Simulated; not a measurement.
```
CELL_PARAMETERS angstrom
-13.68535 0.00000 -0.00112
0.00000 4.12800 0.00000
1.24355 0.00000 -7.03921
ATOMIC_POSITIONS crystal
Al 0.50205 0.50000 0.00500
Al 0.00205 0.00000 0.00500
Al 0.99743 0.50000 0.49472
Al 0.49743 0.00000 0.49472
Al 0.74994 0.00000 0.24969
Al 0.24994 0.50000 0.24969
In 0.75075 0.50000 0.75100
In 0.25075 0.00000 0.75100
As 0.94841 0.50000 0.81629
As 0.44841 0.00000 0.81629
As 0.93484 0.00000 0.31131
As 0.43484 0.50000 0.31131
As 0.68604 0.50000 0.07830
As 0.18604 0.00000 0.07830
As 0.68054 0.00000 0.54368
As 0.18054 0.50000 0.54368
```

Space group Cm; started from the ordered alloy on zincblende lattice prototype, which need not be the ambient phase.

Method: DFT, PBE, plane waves, PAW.

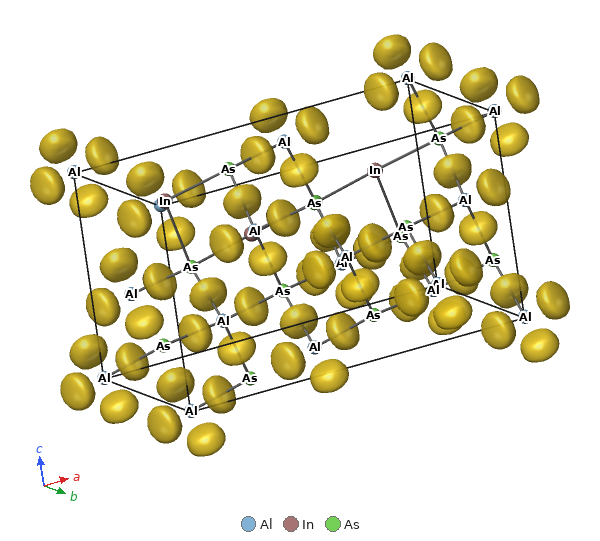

Al3InAs4. Isosurface of the ELF at 0.8 (yellow), seen at an oblique angle. Only the valence region is drawn (cores and ρ < 0.01 e/Å³ removed). Sticks mark near contacts.

In a PAW calculation such maps are meaningful between the atoms, not at the nuclei.

### What do the ELF domains correspond to?

The surface consists of 24 regions between bonded Al–As atoms (shared pairs), counted in one cell of 16 atoms. Regions shared between cells count once. Profiles from the grid: Al–As (2.45 Å): the ELF peaks at about 0.90 between the atoms: localised, covalent bonding. In–As (2.62 Å): the ELF peaks at about 0.75 between the atoms.

Cost: the PBE relaxation behind this (8 atoms in its input) took 2 min (wall time) on 2 threads of AMD EPYC 7R13 (Zen 3), with a peak memory of 0.83 GiB. The command was `dft run input.yaml --threads 2 --pin off --max-ram 29491MiB --backend cpu --events-out ev --progress --plain --runs-dir out`. The host was shared, and the program was a development build.
